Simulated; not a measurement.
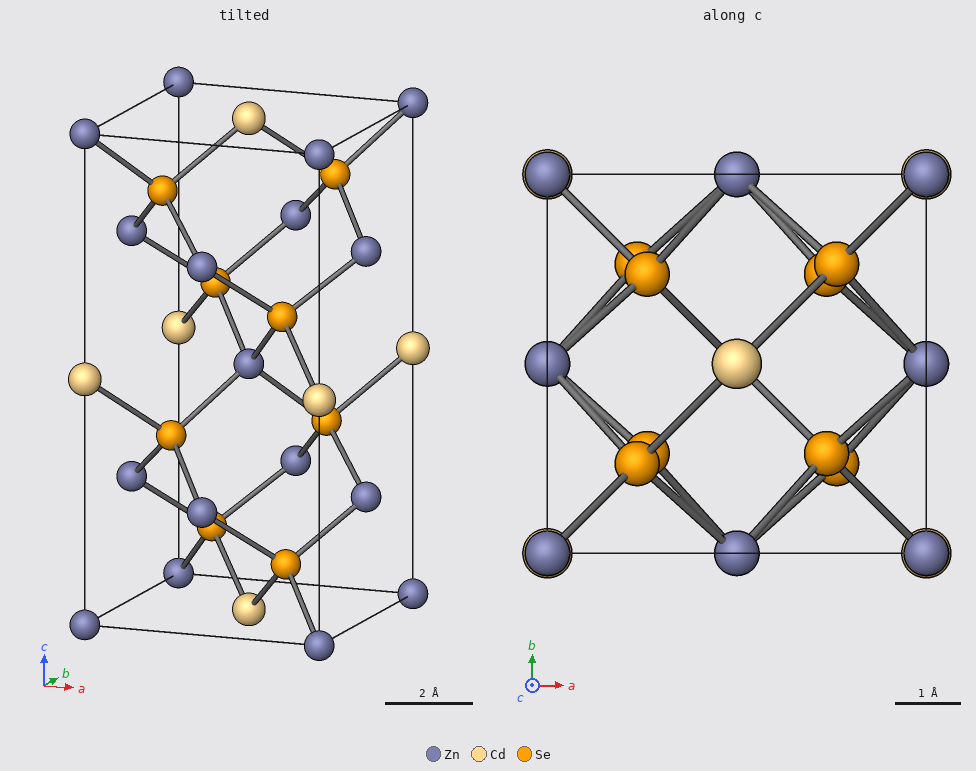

A ball-and-stick rendering, viewed slightly off an axis and along the c axis. The edges of the conventional unit cell are marked. Cell: a = 5.85 Å, b = 5.85 Å, c = 11.67 Å, α = 90.00°, β = 90.00°, γ = 90.00°.

It goes back to a structure type filled with these elements by a generator (whether the compound takes this form wasn't checked). Earlier steps of the study may have refined or changed the cell and positions. The program was used for an electronic-structure calculation on it.

Question: Caption:

Answer: This is Zn3CdSe4. It is body-centred tetragonal, space group I-42m (No. 121). In the cell are 6 Zn, 2 Cd, 8 Se, which makes 2 formula units. Zn is surrounded by four Se in a tetrahedral arrangement at about 2.5 Å. Cd is coordinated by four Se in a tetrahedral arrangement at about 2.7 Å. Each Se has three Zn and one Cd in a distorted tetrahedral arrangement (about 2.5 Å to Zn, 2.7 Å to Cd). The bonds build a three-dimensional framework.

Theory: DFT PBE, scalar-relativistic, plane waves, PAW. Numerical settings: an energy cutoff of 420 eV, k-points about 0.19 Å⁻¹ apart, Gaussian smearing of 0.02 eV, no spin polarisation.

Question: Is the electronic structure metallic or gapped?

Answer: A semiconductor at this level, with a gap of 0.93 eV, direct.

Question: List the Bader charges.

Answer: Zn +0.75 e; Cd +0.71 e; Se -0.74 e.

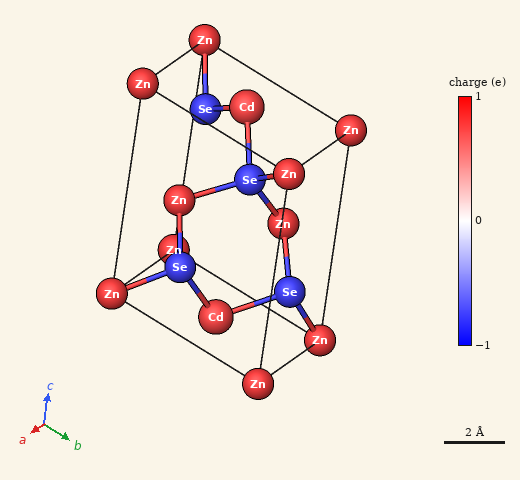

The atoms coloured by those charges. The run's cell of 8 atoms is drawn in a reduced setting, so axes and origin can differ from the first picture.

Question: Is this the optimised geometry for these settings?

Answer: Yes. The largest force is 0.01 eV/Å. The pressure is 0.0 GPa, close to zero.

Cost: the PBE single point behind this (8 atoms in its input) took 8.6 min (wall time) on one thread of Arm Neoverse V2, with a peak memory of 1.6 GiB. Command: `dft run input.yaml --threads 1 --pin off --max-ram 2560MiB --backend cpu --events-out ev --progress --plain --runs-dir out`. The host was shared with other jobs. The program was a development build.
